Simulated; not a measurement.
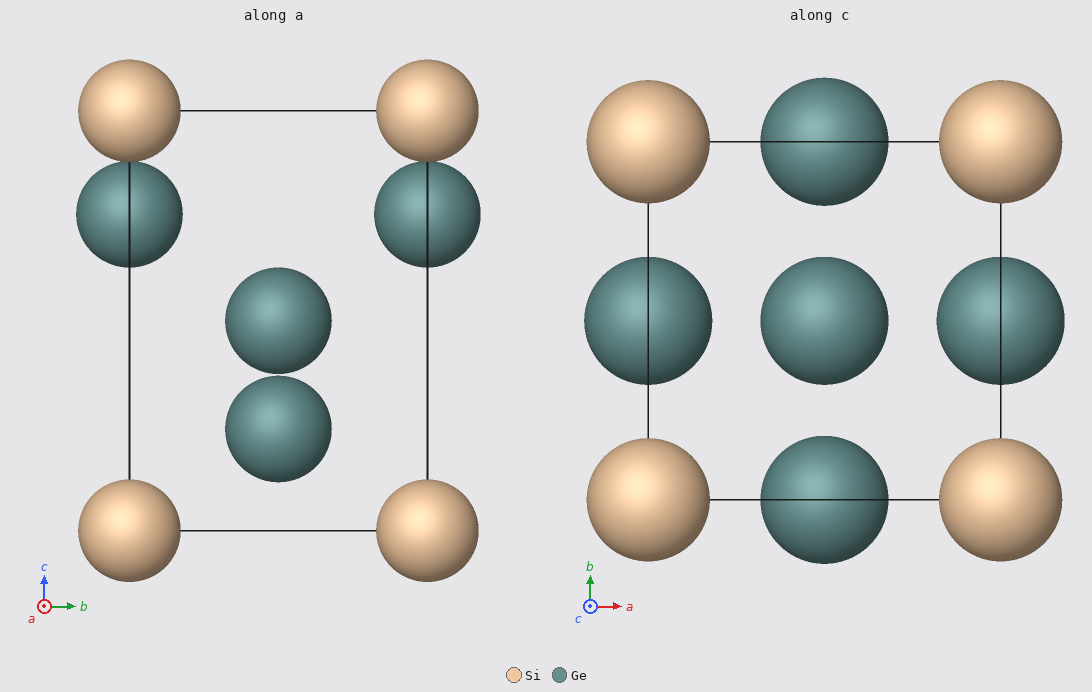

The crystal in a spheres-only representation, seen along the a axis and along the c axis. Lines trace the edges of the unit cell.

SiGe$_{3}$, a = 3.91 Å, b = 3.97 Å, c = 5.59 Å, α = 90.00°, β = 90.00°, γ = 90.00°.

Calculation details: unnamed code, DFT, PBE, plane waves, PAW; plane-wave cutoff 420 eV, the zone sampled with 6×6×6 points, Fermi-Dirac smearing of 0.02 eV, no spin polarisation.

Predict the gap.

Answer. A semiconductor at this level, with a gap of 0.16 eV, indirect; the smallest direct gap is 0.53 eV.

Would the cell expand or shrink if it could?

Answer. The computed pressure is 3.9 GPa (compressed: it would expand). The stress isn't hydrostatic: its largest component is 5.3 GPa in size.

The initial geometry was a structure type filled with these elements by a generator (whether the compound takes this form wasn't checked). The cell was then strained or its atoms displaced on purpose. It was run through an electronic-structure code as a DFT input.

Cost: the PBE single point behind this (4 atoms in its input) took 2.5 s of wall time on 4 threads (processor not recorded). Launch command: `dft run input.yaml --threads 4 --pin off --max-ram 3686MiB --backend cpu --events-out ev --progress --plain --runs-dir out`. The program was a development build.
